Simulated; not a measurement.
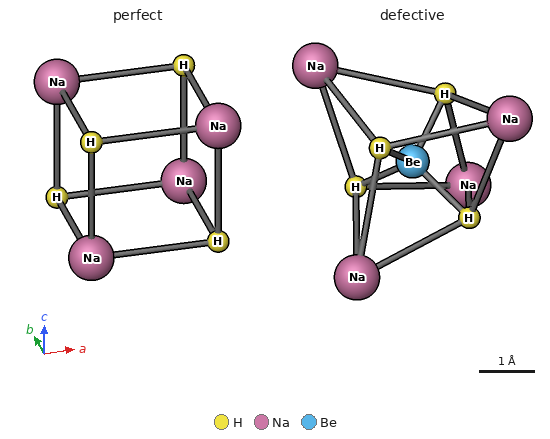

Left: perfect NaH. Right: the same region with one point defect, after relaxing the atoms in a supercell of 64 sites. Style: ball-and-stick. Shown: the atoms within 3.3 Å of one point, from a free direction.

Level of theory: DFT, PBEsol, PAW, plane waves. Settings: plane-wave cutoff 420 eV; k-point mesh 1 × 1 × 1; mesh shifted by (0.25, 0.25, 0.25); no spin polarisation. Fermi-Dirac smearing of 0.01 eV. A uniform background neutralises the charged cell. The axes drawn are those of the host's conventional cell.

Q: What kind of defect was made?

A: An extra beryllium atom is put between the host's atoms (an interstitial).

The charge state of the cell is +2.

Q: How does the lattice respond?

A: The Be atom starts with 4 Na at 2.07 to 2.08 Å, 4 H at 2.07 to 2.08 Å around its place and ends with 4 H at 1.46 Å. Of the host's atoms, a hydrogen atom moves furthest from its site, by 0.62 Å.

Limits of the set-up: the cell is charged, on a uniform background, and energies carry no finite-size correction.

The PBEsol relaxation behind this (65 atoms in its input) took 36 s of wall time on 7 threads of Arm Neoverse V2. Command: `dft run in.yaml --threads 7 --pin off --max-ram 13300MiB --runs-dir r --events-out ev --progress --plain`. The machine was shared, so the time is rough. The program was a development build.
